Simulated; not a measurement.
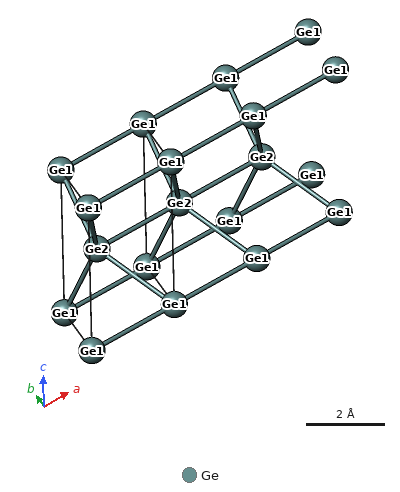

Figure 1. The structure as given in the input (ball-and-stick view of the reduced cell, repeated 3 × 1 × 1, seen slightly off an axis; atoms are numbered from 1 in the order of the input).

**What a change does: single-point calculation on Ge**

System: Ge (2 atoms in the cell).
Method of run 1: DFT, PBEsol, plane waves (420 eV) with PAW, scalar-relativistic, no spin polarisation.

Text and figures count atoms from 1; the logs count them from 0 in places.

### Input file, run 1
```yaml
crystal:
  lattice:
    - [-2.4429996644, 2.4462552406, 1.3434546416]
    - [2.4462552406, -2.4429996644, 1.3434546416]
    - [2.4568913675, 2.4568913675, -1.3374920479]
  atoms:
    - { symbol: Ge, position: [0.9999377294, 6.22706e-05, 1.0] }
    - { symbol: Ge, position: [0.7500622706, 0.2499377294, 0.5] }
hamiltonian:
  xc: pbesol
  pseudopotentials:
    kind: paw
    paw:
      Ge: "pseudopotentials/Ge.paw"
basis:
  ecutwfc: 420
  fft_grid_basis: typed
kpoints:
  mp_grid: { grid: [21, 21, 14], shift: [0, 0, 0] }
magnetization:
  spin_polarized: false
scf:
  occupations: { method: fermi_dirac, width: 0.1 }
output:
  stress: true
```

Hardware: 2 threads of an Arm (aarch64) CPU, shared host.

### Output, shortened to warnings, some set-up lines, iterations and results (run 1)
```
Warning: [file] the record states the generating functional pbe (its physics header spells it `PBE`), which answers neither for hamiltonian.xc's functional nor for the pbesol family's — results may be inconsistent (PPs are generated against a specific XC)
Basis set: ecut = 420 eV, 629 PW (Γ)
Symmetry: 4 space group operations
k-points: 1628 of 6174
Initial density: superposition of atomic densities (neutral atoms: chi_scale 0, normalization atom), corrected by the library's trained network
[...]
SCF iter   1: F=—  HF=-8506.509722 eV  |F-HF|=—  |Δ(HF+E_count)|=         —  Δρ=2.10e-3  dr2=6.74e-4  ethr=1.77e-3  ⟨swp⟩=5.1  Hψ=119921  notcnv=0
SCF iter   2: F=—  HF=-8506.508663 eV  |F-HF|=—  |Δ(HF+E_count)|=   1.06e-3  Δρ=1.16e-3  dr2=2.02e-4  ethr=2.41e-6  ⟨swp⟩=2.0  Hψ=64795  notcnv=0
SCF iter   3: F=—  HF=-8506.508679 eV  |F-HF|=—  |Δ(HF+E_count)|=   1.62e-5  Δρ=3.97e-4  dr2=2.95e-5  ethr=7.23e-7  ⟨swp⟩=2.0  Hψ=45584  notcnv=0
SCF iter   4: F=—  HF=-8506.508690 eV  |F-HF|=—  |Δ(HF+E_count)|=   1.06e-5  Δρ=1.97e-4  dr2=6.91e-6  ethr=1.05e-7  ⟨swp⟩=2.0  Hψ=45584  notcnv=0
SCF iter   5: F=—  HF=-8506.508680 eV  |F-HF|=—  |Δ(HF+E_count)|=   9.76e-6  Δρ=3.06e-5  dr2=2.34e-7  ethr=2.47e-8  ⟨swp⟩=2.0  Hψ=52166  notcnv=0
SCF iter   6: F=-8506.508680 eV  HF=-8506.508680 eV  |F-HF|=1.97e-9  |Δ(HF+E_count)|=   8.25e-9  Δρ=5.36e-6  dr2=9.61e-9  ethr=3.57e-10  ⟨swp⟩=4.0  Hψ=88257  notcnv=0
SCF 1 converged in 6 iterations: F = -8506.508680 eV  dr2 = 9.61e-9
SCF converged after 6 iterations
Free energy (F): -8506.508680 eV
Harris-Foulkes:  -8506.508680 eV  (|F-HF|=1.97e-9)
Internal energy: -8506.486152 eV  (E = F + TS)
E sigma→0 (E₀):  -8506.497416 eV
Entropy (-TS):   -0.022528 eV (-11.264 meV/atom)
Fermi energy:    13.319906 eV
--- Per-component energies (eV) ---
  E_band       = -168.100566
  E_kinetic    = 226.890668
  E_local      = -4068.840721  (includes V_loc(G=0)·N_el)
  E_nonlocal   = 838.403568
  E_hartree    = 1794.874568
  E_xc         = -152.737821
  E_vxc        = -133.038295  (∫ρ·V_xc dr)
  E_paw        = -3955.420824  (= ΣΔE_a)
  E_vpaw       = -621.268373  (= ΣTr[D̂ρ^β])
  E_aug_tail   = 0.000458  (compensation charges beyond the density's cutoff)
  E_ewald      = -3191.491922
  E_core_change = 1.835872  (= ΣΔE_core)
  E_smearing   = -0.022528  (= −TS)
  E_closure    = 0.000000  (closes the sum)
  Σ components = -8506.508680   (vs F -8506.508680, Δ=0.00e0)
--- Stress (GPa, compression-positive) ---
       13.752005      -0.320429      -0.156904
       -0.320429      13.752005      -0.156904
       -0.156904      -0.156904      13.258614
  P = ⅓ Tr σ = 13.5875 GPa (135.875 kbar)
```

For run 2 the input was changed thus:
```diff
-    - [-2.4429996644, 2.4462552406, 1.3434546416]
-    - [2.4462552406, -2.4429996644, 1.3434546416]
-    - [2.4568913675, 2.4568913675, -1.3374920479]
+    - [-2.6155946182, 2.6190801968, 1.4383680774]
+    - [2.6190801968, -2.6155946182, 1.4383680774]
+    - [2.6304677532, 2.6304677532, -1.4319842337]
```

How does run 2 compare with run 1?

With the same functional and potentials, run 2 lies 58.7 meV per atom lower. The pressure goes from 13.59 to −5.03 GPa. The volume per atom goes from 16.15 to 19.82 Å³. The number of SCF iterations is the same. The plane waves at Γ go from 629 to 781.

### Output, shortened to warnings, some set-up lines, iterations and results (run 2)
```
Warning: [file] the record states the generating functional pbe (its physics header spells it `PBE`), which answers neither for hamiltonian.xc's functional nor for the pbesol family's — results may be inconsistent (PPs are generated against a specific XC)
Basis set: ecut = 420 eV, 781 PW (Γ)
Symmetry: 4 space group operations
k-points: 1628 of 6174
Initial density: superposition of atomic densities (neutral atoms: chi_scale 0, normalization atom), corrected by the library's trained network
[...]
SCF iter   1: F=—  HF=-8506.627095 eV  |F-HF|=—  |Δ(HF+E_count)|=         —  Δρ=2.09e-3  dr2=1.26e-3  ethr=1.77e-3  ⟨swp⟩=5.1  Hψ=119687  notcnv=0
SCF iter   2: F=—  HF=-8506.626031 eV  |F-HF|=—  |Δ(HF+E_count)|=   1.06e-3  Δρ=1.14e-3  dr2=4.16e-4  ethr=4.51e-6  ⟨swp⟩=2.0  Hψ=64037  notcnv=0
SCF iter   3: F=—  HF=-8506.626024 eV  |F-HF|=—  |Δ(HF+E_count)|=   6.51e-6  Δρ=5.18e-4  dr2=1.03e-4  ethr=1.48e-6  ⟨swp⟩=1.0  Hψ=29304  notcnv=0
SCF iter   4: F=—  HF=-8506.626017 eV  |F-HF|=—  |Δ(HF+E_count)|=   7.41e-6  Δρ=6.84e-5  dr2=1.94e-6  ethr=3.67e-7  ⟨swp⟩=2.1  Hψ=34090  notcnv=0
SCF iter   5: F=—  HF=-8506.626017 eV  |F-HF|=—  |Δ(HF+E_count)|=   1.00e-7  Δρ=2.82e-5  dr2=1.64e-7  ethr=6.93e-9  ⟨swp⟩=2.0  Hψ=52214  notcnv=0
SCF iter   6: F=-8506.626017 eV  HF=-8506.626017 eV  |F-HF|=6.51e-9  |Δ(HF+E_count)|=   1.63e-7  Δρ=5.49e-6  dr2=6.15e-9  ethr=3.57e-10  ⟨swp⟩=4.0  Hψ=104150  notcnv=0
SCF 1 converged in 6 iterations: F = -8506.626017 eV  dr2 = 6.15e-9
SCF converged after 6 iterations
Free energy (F): -8506.626017 eV
Harris-Foulkes:  -8506.626017 eV  (|F-HF|=6.51e-9)
Internal energy: -8506.596842 eV  (E = F + TS)
E sigma→0 (E₀):  -8506.611430 eV
Entropy (-TS):   -0.029175 eV (-14.587 meV/atom)
Fermi energy:    10.016308 eV
--- Per-component energies (eV) ---
  E_band       = -251.410929
  E_kinetic    = 220.272817
  E_local      = -4399.799650  (includes V_loc(G=0)·N_el)
  E_nonlocal   = 835.291840
  E_hartree    = 1919.491472
  E_xc         = -149.470842
  E_vxc        = -128.694769  (∫ρ·V_xc dr)
  E_paw        = -3953.323772  (= ΣΔE_a)
  E_vpaw       = -617.470297  (= ΣTr[D̂ρ^β])
  E_aug_tail   = 0.000717  (compensation charges beyond the density's cutoff)
  E_ewald      = -2980.895296
  E_core_change = 1.835872  (= ΣΔE_core)
  E_smearing   = -0.029175  (= −TS)
  E_closure    = 0.000000  (closes the sum)
  Σ components = -8506.626017   (vs F -8506.626017, Δ=0.00e0)
--- Stress (GPa, compression-positive) ---
       -5.081482      -0.237375      -0.099618
       -0.237375      -5.081482      -0.099618
       -0.099618      -0.099618      -4.941424
  P = ⅓ Tr σ = -5.0348 GPa (-50.348 kbar)
```

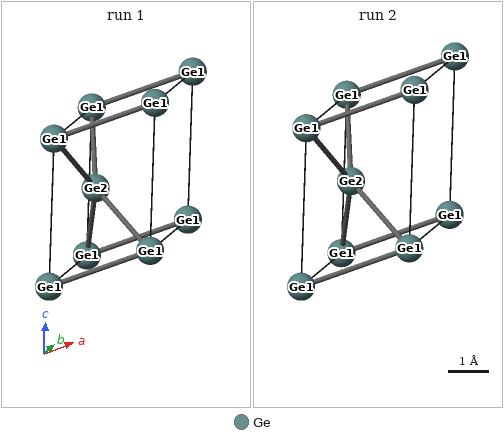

Figure 2. The two input geometries at one scale (ball-and-stick view of the reduced cell, seen slightly off an axis). No atom moves by more than 0.005 Å relative to the cell. The volume changes by +22.7 %, with a 2.687 → 2.877 Å (+7.1 %), b 3.709 → 3.971 Å (+7.1 %), c 3.723 → 3.986 Å (+7.1 %). Among the contacts that change: Ge1–Ge1 2.687 → 2.877 Å, Ge1–Ge2 2.544 → 2.724 Å.

### The two runs side by side

| quantity | run 1 | run 2 |
| --- | --- | --- |
| outcome | converged | converged |
| free energy per atom (eV) | −4253.2543 | −4253.3130 |
| energy per atom, smearing taken to zero (eV) | −4253.2487 | −4253.3057 |
| pressure (GPa) | 13.59 | −5.03 |
| volume per atom (Å³) | 16.15 | 19.82 |
| SCF iterations | 6 | 6 |
| irreducible k-points | 1628 | 1628 |
| plane waves at Γ | 629 | 781 |
| wall time (shared host) | 26 s | 30 s |

For both runs: Warnings: the PAW datasets were made with another functional. For run 1: The cell is under a pressure of 13.6 GPa at this level, so it is not at its volume of zero pressure. For run 2: The cell is under a tension of 5.0 GPa at this level, so it is not at its volume of zero pressure.
